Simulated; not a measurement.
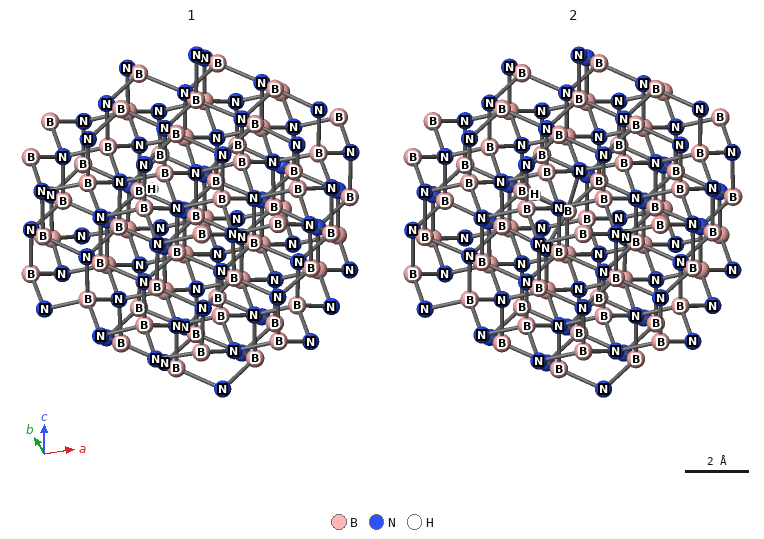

Two geometries of a defect cell of composition B₄₈N₄₈H (cell charge −1), drawn at one scale. One is the start of a relaxation, the other its converged end. Style: ball-and-stick. Shown: the atoms within 5.8 Å of the atom that moves most (axes of the cell of the calculation (origin shifted)), from a free direction.

All numbers below come from DFT, PBEsol, PAW, plane waves. Settings: plane-wave cutoff 420 eV; k-point mesh 1 × 1 × 1; mesh shifted by (0.25, 0.25, 0.25); no spin polarisation; atoms relaxed in a fixed cell; force threshold 0.03 eV/Å; at most 80 steps.

Question: Which geometry has the lower energy?

Answer: Structure 2 is the relaxed one. The energy falls by 3.639 eV per cell of the calculation in 11 geometry steps. Largest force component: 3 eV/Å at the start, 0.018 eV/Å at the end. A B atom moves most: 0.37 Å along [−2 1 1]. Largest moves by element: B 0.37 Å, H 0.21 Å, N 0.12 Å. The lattice vectors keep their values. Near-neighbour distances that change, for instance: B–H 1.645 → 1.175 Å, B–N 1.605 → 2.040 Å, B–B 2.553 → 2.219 Å, B–B 2.517 → 2.211 Å. New near contacts form: B–H (1.64 → 1.17 Å). Among the angles between lasting bonds that change: B–N–B 110.0° → 90.2°, B–N–B 108.6° → 90.7°, B–N–B 111.1° → 122.5°. The run took 37 s on 8 threads of Intel(R) Xeon(R) 6975P-C, peak memory 1.3 GiB.

Limits of the set-up: the periodic images lie only 7.6 Å apart, so the values are limited by the cell's size; the cell is charged, on a uniform background, and energies carry no finite-size correction.
